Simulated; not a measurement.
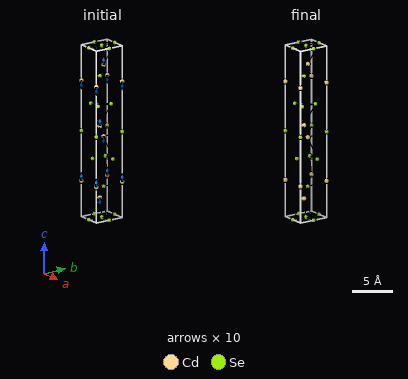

The structure of crystalline CdSe2 (a generated structure, set up in R-3m) before (left) and after (right) a relaxation, at one scale. The blue arrows give the displacements (the part carried along by the change of the cell is left out), 10 times their true length.

The picture is a ball-and-stick view of the conventional cell (3 times the calculation's cell), seen slightly off an axis. Lengths and directions refer to the drawn axes.

Method: DFT PBE, scalar-relativistic, plane waves, PAW. Settings: plane-wave cutoff 420 eV; k-point mesh 12 × 12 × 12; occupations gaussian; smearing width 0.1 eV; no spin polarisation; cell and atoms relaxed; force threshold 0.01 eV/Å; at most 80 steps.

Question: Summarise the run.

Answer: The run was cut off at its time limit before it had confirmed the relaxation, so the last structure need not be the relaxed one. The largest moves relative to the cell, 0.12 Å, are those of Cd atoms. Se stays in place. The volume changes by +1.9 %, with a = b 5.193 → 5.246 Å (+1.0 %), c 21.889 → 21.859 Å (−0.1 %). Near-neighbour distances that change, for instance: Cd–Se 3.124 → 3.027 Å, Cd–Se 3.133 → 3.196 Å, Se–Se 2.597 → 2.623 Å. The space group stays R-3m (No. 166). The energy falls by 7.5 meV per atom in 2 accepted moves (3 points after the start). Largest force component: 0.21 eV/Å at the start, 0.067 eV/Å at the end. Pressure: 0.33 GPa at the start and −0.15 GPa at the end. The line search rejected the trial step at point 2 of the run, counted from 0. The run took 17 min on 1 thread of Intel(R) Xeon(R) Processor @ 2.50GHz (Skylake/Cascade Lake) (shared host), peak memory 1.4 GiB.
